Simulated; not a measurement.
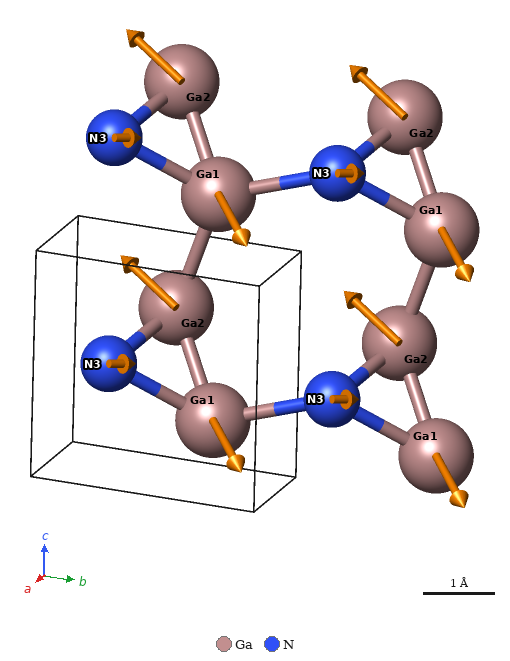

A relaxation of a crystal of Ga2N (a generated structure, set up in C2) (coarse preliminary run). The starting structure is drawn; orange arrows show the displacements (the part carried along by the change of the cell is left out), magnified 2 times.

Style: ball-and-stick. Shown: the cell of the calculation, repeated 1 × 2 × 2 with one cell outlined, slightly off an axis.

These are results of an electronic-structure code, DFT PBE, scalar-relativistic, plane waves, PAW, not measurements. Settings: plane-wave cutoff 420 eV; k-point mesh 6 × 6 × 6; occupations gaussian; smearing width 0.1 eV; no spin polarisation; cell and atoms relaxed; force threshold 0.04 eV/Å; at most 70 steps.

### What did the optimiser do to the structure, and how much energy did it gain?

The largest moves relative to the cell, 0.62 Å, are those of Ga1 and Ga2. Ga1 goes along [3 2 −1]. By element the largest moves are Ga 0.62 Å, N 0.25 Å. The drawn cell changes as follows: a = b 3.222 → 3.166 Å (−1.7 %), c 3.222 → 4.389 Å (+36.2 %), α 97.6° → 90.0°, β 97.6° → 90.0°, γ 97.6° → 107.3°; the volume changes by +29.3 %. Some distances before and after: Ga1–Ga2 4.110 → 2.680 Å, Ga1–Ga2 (another image) 1.811 → 3.109 Å, Ga1–Ga2 (another image) 1.877 → 2.677 Å, Ga1–N3 1.811 → 2.011 Å. Near contacts open: Ga1–Ga2 (1.81 → 3.11 Å). Bond angles that change, for instance: Ga1–N3–Ga2 60.0° → 101.3°, Ga1–N3–Ga2 125.7° → 101.3°, Ga1–N3–Ga2 105.3° → 124.3°. The space group (tolerance 0.01 Å) goes from C2 (No. 5) to C222 (No. 21). After 19 accepted moves (22 points after the start) the energy has fallen by 8.236 eV per cell of the calculation. The largest force component goes from 14 to 0.003 eV/Å. Pressure: 124.62 GPa at the start and 0.01 GPa at the end. The SCF was repeated 3 times at an unchanged geometry on a basis and grid sized afresh for the cell, which shifted the energy by 0.261 eV per cell of the calculation at most.

Run time: the PBE cell relaxation behind this (3 atoms in its input) needed 2.4 min on one thread of Arm Neoverse V1, with a peak memory of 0.37 GiB. Command: `dft run input.yaml --threads 1 --pin off --max-ram 2560MiB --backend cpu --events-out ev --progress --plain --runs-dir out`. The host was shared, and the program was a development build.
